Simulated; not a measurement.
System: hexagonal-diamond (lonsdaleite-type) Ge, space group P6_3/mmc, 4 atoms in the cell, relaxed with r2SCAN, then under −3 % hydrostatic strain; a = 3.878 Å, c = 6.395 Å (hexagonal axes). Run without spin-orbit coupling: r2SCAN, built-in PAW set, 12×12×4 k mesh, 500 eV cutoff, Fermi-Dirac smearing of 0.02 eV. Run with it: r2SCAN, built-in PAW set, 12×12×4 k mesh, 500 eV cutoff, Fermi-Dirac smearing of 0.02 eV. Neither carries moments.

Without spin-orbit coupling the direct gap is 0.33 eV at Γ.

> What does spin-orbit coupling change near the gap?

Without it a twofold level lies 0.354 eV above a single one. The coupling mixes them into three pairs, the lower two 0.145 and 0.527 eV under the top one. The vertical gap goes from 0.33 to 0.23 eV at Γ. The smallest gap over all k points computed narrows from 0.33 eV (valence top at Γ, conduction bottom at Γ) to 0.23 eV.

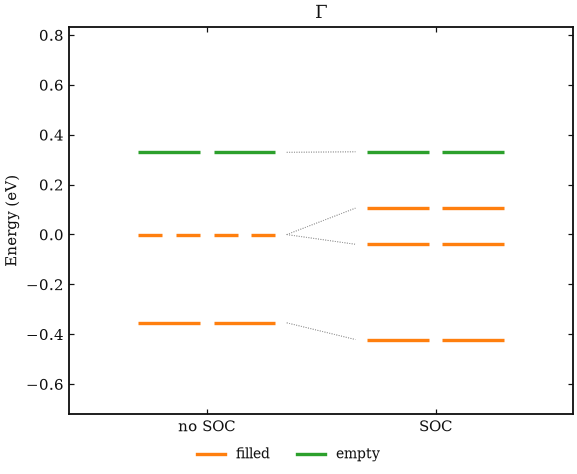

Levels at Γ, each bar one state with spin counted. Zero is the valence top without spin-orbit coupling, and the two sets are aligned on the mean of the six top valence states at Γ.

The PAW data sets were made with another functional. LDA, GGA and most meta-GGA functionals understate gaps. The cell was built by a generator and needn't be a form met in nature.

Timing: of two timed runs behind this (inputs of 4 atoms), the shorter needed 7.2 s of wall time and the longer 53 s, on 2 threads of AMD EPYC 7R13 (Zen 3), plus one NVIDIA H100 GPU for one of the runs. Among them: r2SCAN single point, 7.2 s on 2 threads. The hosts were shared with other jobs. The program was a development build.
